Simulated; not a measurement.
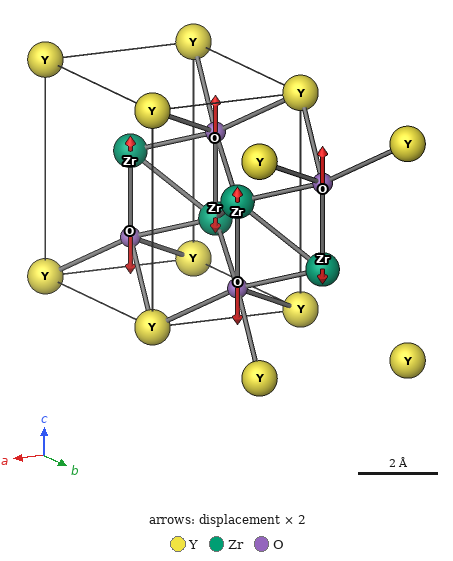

A relaxation of solid YZr$_{2}$O$_{2}$ (a generated structure, set up in P-3m1) (coarse preliminary run). The starting structure is drawn; red arrows show the displacements (the part carried along by the change of the cell is left out), magnified 2 times.

A ball-and-stick model of the cell of the calculation, repeated 1 × 2 × 1 with one cell outlined, seen from a free direction.

All numbers below come from an electronic-structure code, DFT PBE, scalar-relativistic, plane waves, PAW.

Input file:
```yaml
crystal:
  lattice:
    - [3.89509605, 0.0, 0.0]
    - [-1.94754802, 3.37325213, 0.0]
    - [0.0, 0.0, 6.24507724]
  atoms:
    - { symbol: "Y", position: [0.0, 0.0, 0.0] }
    - { symbol: Zr, position: [0.33333333, 0.66666667, 0.36943999] }
    - { symbol: Zr, position: [0.66666667, 0.33333333, 0.63056001] }
    - { symbol: O, position: [0.33333333, 0.66666667, 0.76792997] }
    - { symbol: O, position: [0.66666667, 0.33333333, 0.23207003] }
basis:
  ecutwfc: 420
kpoints:
  mp_grid: { grid: [6, 6, 4] }
hamiltonian:
  xc: pbe
scf:
  occupations: { method: gaussian, width: 0.1 }
  lower_state_search: "off"
output:
  forces: true
  stress: true
  eigenvalues: true
relax:
  adjacent_minimum: "off"
  f_tol: 0.04
  max_steps: 70
  cell: { stress_tol: 0.4 }
```

Launched with:
```bash
dft run input.yaml --threads 1 --pin off --max-ram 2560MiB --backend cpu --events-out ev --progress --plain --runs-dir out
```

Atoms of which element are displaced furthest, and by how much?

Oxygen: up to 0.54 Å, against 0.22 Å for zirconium.

Describe the change and its energy.

The energy falls by 732 meV per atom in 12 accepted moves (15 points after the start). Largest force component: 1.9 eV/Å at the start, 0.012 eV/Å at the end. Pressure: −6.72 GPa at the start and −0.05 GPa at the end. The line search rejected the trial step at point 8 of the run, counted from 0. At 2 points the geometry stayed and the basis and grid were re-selected for the new cell (energy shift of 48.4 meV per atom at most each time). The largest moves relative to the cell, 0.54 Å, are those of O4 and O5. O5 goes along −c. Largest moves by element: O 0.54 Å, Zr 0.22 Å. Y stays in place. Cell: a = b 3.895 → 3.297 Å (−15.4 %), c 6.245 → 8.149 Å (+30.5 %). Volume −6.5 %. Among the contacts that change: Zr2–O4 2.489 → 4.009 Å, Zr2–Zr2 3.895 → 3.297 Å, Y1–Y1 3.895 → 3.297 Å, Zr2–Zr3 2.778 → 3.201 Å. Among the angles between lasting bonds that change: Zr2–Zr3–O4 56.8° → 90.5°, Zr2–Zr3–Zr2 89.0° → 62.0°, O4–Zr3–O4 108.0° → 87.5°. The space group stays P-3m1 (No. 164). Cost: 81 s on 1 thread of Intel(R) Xeon(R) Processor @ 2.70GHz, on a shared host, peak memory 0.43 GiB.
